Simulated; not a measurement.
RuS$_{2}$: several calculations on one system

Part 1: Relaxation

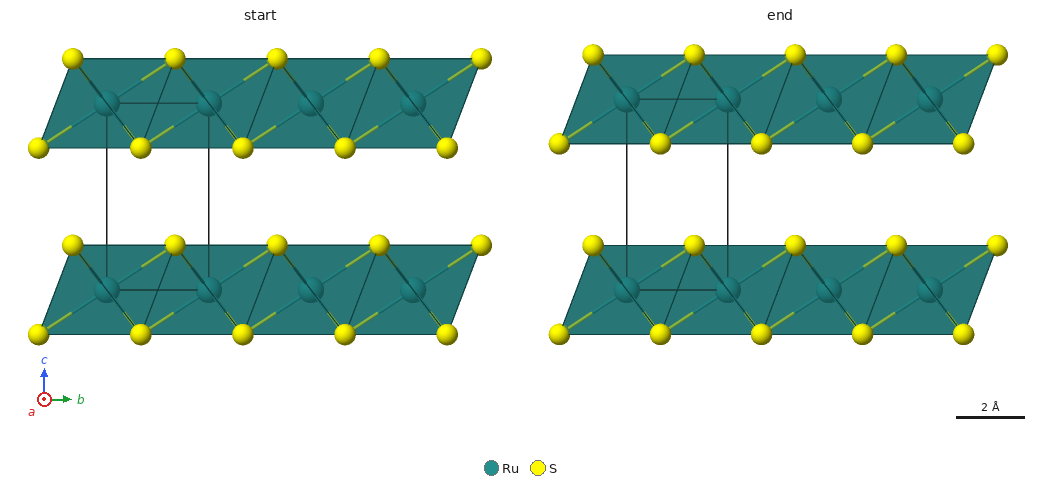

The structure of a crystal of RuS2 (built on the CdI2 type) before (left) and after (right) a relaxation, at one scale.

Style: polyhedral. Shown: the cell of the calculation, repeated 1 × 3 × 1 with one cell outlined, along the a axis.

Case: volume × 1.100.

Computed with an electronic-structure code, DFT PBE, scalar-relativistic, plane waves, PAW. Settings: plane-wave cutoff 420 eV; k-point mesh 12 × 12 × 8; occupations gaussian; smearing width 0.05 eV; collinear spin; cell relaxed at fixed volume; force threshold 0.01 eV/Å; at most 40 steps.

Question: What changed between the two?

Answer: The largest moves relative to the cell, 0.034 Å, are those of S atoms. Ru stays in place. The drawn cell changes at constant volume: a = b 3.486 → 3.449 Å (−1.1 %), c 5.515 → 5.634 Å (+2.2 %). Among the contacts that change: Ru–S 2.406 → 2.385 Å. The space group stays P-3m1 (No. 164). Over 3 accepted moves (4 points after the start) the energy falls by 5.0 meV per atom. Largest force component: 0.31 eV/Å at the start, 0.0018 eV/Å at the end. Pressure: −4.25 GPa at the start and −1.33 GPa at the end. At 1 point the geometry stayed and the basis and grid were re-selected for the new cell (energy shift of less than 0.05 meV per atom at most each time).

Limits of the set-up: without a dispersion correction the spacing of layers or molecules that only dispersion holds together is unreliable.

Part 2: Relaxation

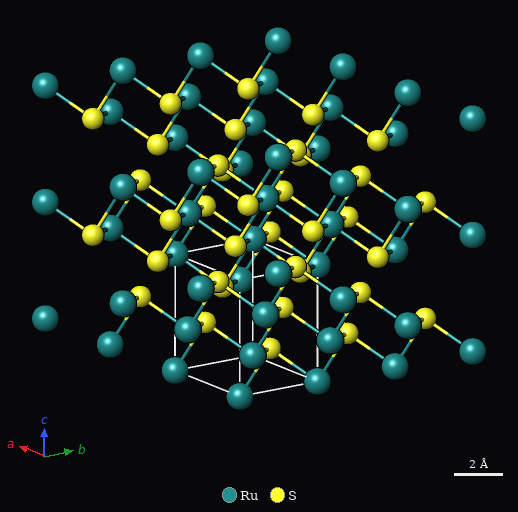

Crystalline RuS2 (built on the CdI2 type), before the relaxation. Style: ball-and-stick. Shown: the cell of the calculation, repeated 3 × 3 × 2 with one cell outlined, from a free direction.

Computed with an electronic-structure code, DFT PBE, scalar-relativistic, plane waves, PAW.

Input
```yaml
crystal:
  lattice:
    - [3.4980130769, 0.0, 0.0]
    - [-1.7490065384, 3.0293681873, 0.0]
    - [0.0, 0.0, 5.6430210957]
  atoms:
    - { symbol: Ru, position: [0.0, 0.0, 0.0], spin: 2.0 }
    - { symbol: S, position: [0.3333333333, 0.6666666667, 0.252] }
    - { symbol: S, position: [0.6666666667, 0.3333333333, 0.748] }
basis:
  ecutwfc: 420
  ecutrho_ratio: 4
kpoints:
  mp_grid: { grid: [12, 12, 6] }
hamiltonian:
  xc: pbe
scf:
  occupations: { method: gaussian, width: 0.05 }
output:
  forces: true
  stress: true
  eigenvalues: true
  populations: true
magnetization:
  spin_polarized: true
relax:
  f_tol: 0.01
  max_steps: 60
  cell: { stress_tol: 0.04 }
```

Launched with:
```bash
dft run input.yaml --threads 2 --pin off --max-ram 2662MiB --backend cpu --events-out ev --progress --plain --runs-dir out
```

Q: Predict the outcome.

A: The largest moves relative to the cell, 0.009 Å, are those of S2 and S3. S3 goes along −c. Ru stays in place. The drawn cell changes as follows: a = b 3.498 → 3.437 Å (−1.7 %), c 5.643 → 5.156 Å (−8.6 %); the volume changes by −11.8 %. Some distances before and after: Ru1–S2 2.470 → 2.377 Å. Bond angles that change, for instance: S2–Ru1–S3 89.8° → 87.4°, Ru1–S2–Ru1 90.2° → 92.6°, S2–Ru1–S2 90.2° → 92.6°. The space group stays P-3m1 (No. 164). After 5 accepted moves (6 points after the start) the energy has fallen by 79.6 meV per atom. Largest force component: 1.3 eV/Å at the start, 0.00073 eV/Å at the end. Pressure: −10.04 GPa at the start and 0.00 GPa at the end. The SCF was repeated once at an unchanged geometry on a basis and grid sized afresh for the cell, which shifted the energy by 0.4 meV per atom at most.

Final geometry:

```
CELL_PARAMETERS angstrom
3.43707 0.00000 0.00000
-1.71854 2.97659 0.00000
0.00000 0.00000 5.15574
ATOMIC_POSITIONS crystal
Ru 0.00000 0.00000 0.00000
S 0.33333 0.66667 0.25377
S 0.66667 0.33333 0.74623
```

The end point in the same view:

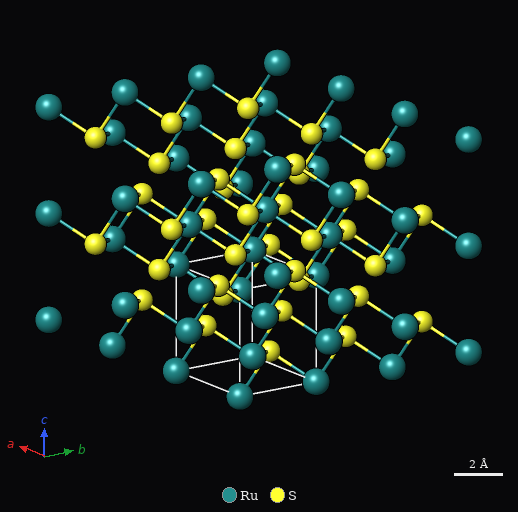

Limits of the set-up: without a dispersion correction the spacing of layers or molecules that only dispersion holds together is unreliable.

Part 3: A change

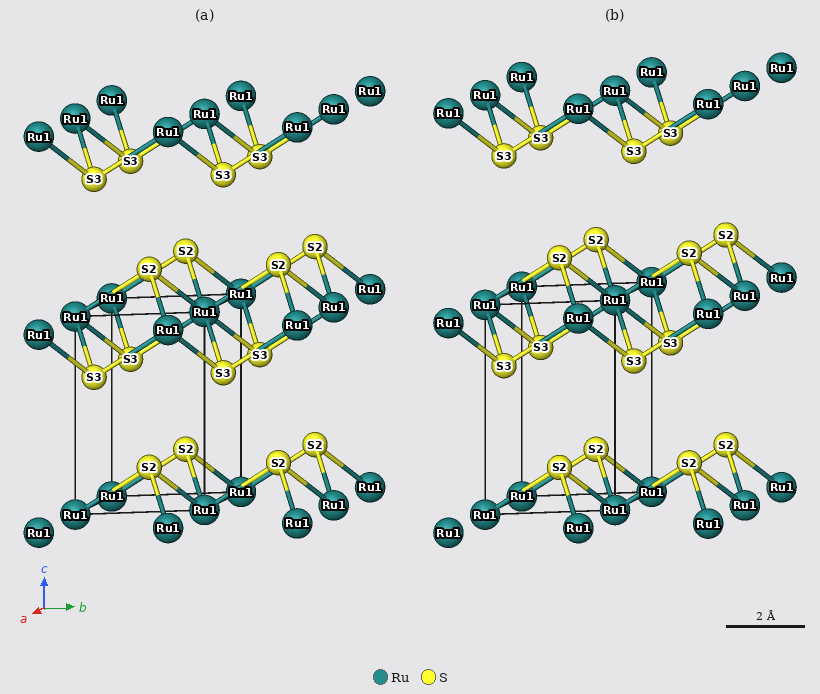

Left: a crystal of RuS2 (built on the CdI2 type). Right: the same structure after one change, at the same scale. The picture is a ball-and-stick view of the cell of the calculation, repeated 2 × 2 × 2 with one cell outlined, seen slightly off an axis.

The calculation used an electronic-structure code, DFT PBE, scalar-relativistic, plane waves, PAW. (plane-wave cutoff 420 eV; k-point mesh 12 × 12 × 8; occupations gaussian; smearing width 0.05 eV; collinear spin)

What distinguishes the right structure from the left one?

The volume is changed by +7.0 %. The cell's shape and the atoms are relaxed at that volume.

What does the change do?

The volume changes by +7.0 %, with a = b 3.436 → 3.454 Å (+0.5 %), c 5.159 → 5.464 Å (+5.9 %). The largest moves relative to the cell, 0.080 Å, are those of S2 and S3. S3 goes along +c. Ru stays in place. Near-neighbour distances before and after: Ru–S 2.377 → 2.384 Å. The space group stays P-3m1 (No. 164). Energy change: +6.2 meV per atom. The pressure goes from 0.0 to −1.3 GPa. The absolute magnetisation per cell goes from 0.84 to 1.00 μB (net moment 0.83 and 0.99 μB).

Limits of the set-up: without a dispersion correction the spacing of layers or molecules that only dispersion holds together is unreliable.

Wall-clock times with 3 atoms in the input: PBE cell relaxation (2 runs), 20 to 47 s each; PBE fixed-volume relaxation (2 runs), 33 to 41 s each. They ran on 2 threads of Arm Neoverse V2. This isn't a like-for-like benchmark. The hosts were shared, so the times are rough. The program was a development build.
